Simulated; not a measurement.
Co (Fd-3m, No. 227): the geometry relaxed with DFT, RPBE, plane waves (420 eV) with PAW, scalar-relativistic; the starting structure was generated, so it need not be a known form of this composition.

```cif
data_structure
_symmetry_space_group_name_H-M 'Fd-3m:1'
_symmetry_Int_Tables_number 227
_cell_length_a 5.1391
_cell_length_b 5.1391
_cell_length_c 5.1391
_cell_angle_alpha 90.000
_cell_angle_beta 90.000
_cell_angle_gamma 90.000
_cell_volume 135.72
loop_
_atom_site_label
_atom_site_type_symbol
_atom_site_symmetry_multiplicity
_atom_site_Wyckoff_symbol
_atom_site_fract_x
_atom_site_fract_y
_atom_site_fract_z
_atom_site_occupancy
Co1 Co 8 b 0.25000 0.25000 0.75000 1
```

### What will a dark-field STEM-like image along [210] show? Simulation: incoherent imaging, intensity Z^1.8 per atom, probe width 0.81 Å, thin sample. The probe carries 25 % of its weight in a tail 2.5 times as wide. The display is stretched by a gamma of 0.8; percentages refer to the linear signal. Shot noise was added.

The columns repeat on a centred rectangular net of 1.15 × 2.57 Å (plane group c2mm). All columns are alike (Co). The shortest distance between visible columns is 1.15 Å in projection. Along the beam the structure repeats every 11.49 Å (by the cell; the image doesn't show it).

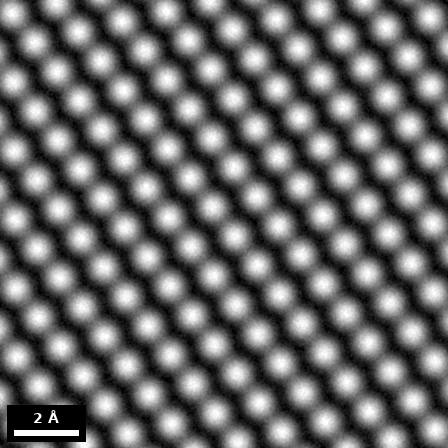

The simulated image.

The RPBE relaxation behind this (2 atoms in its input) needed 1.7 min of wall time on 2 threads of Intel Xeon Platinum 8175M (Skylake/Cascade Lake). The host was shared, and the program was a development build.
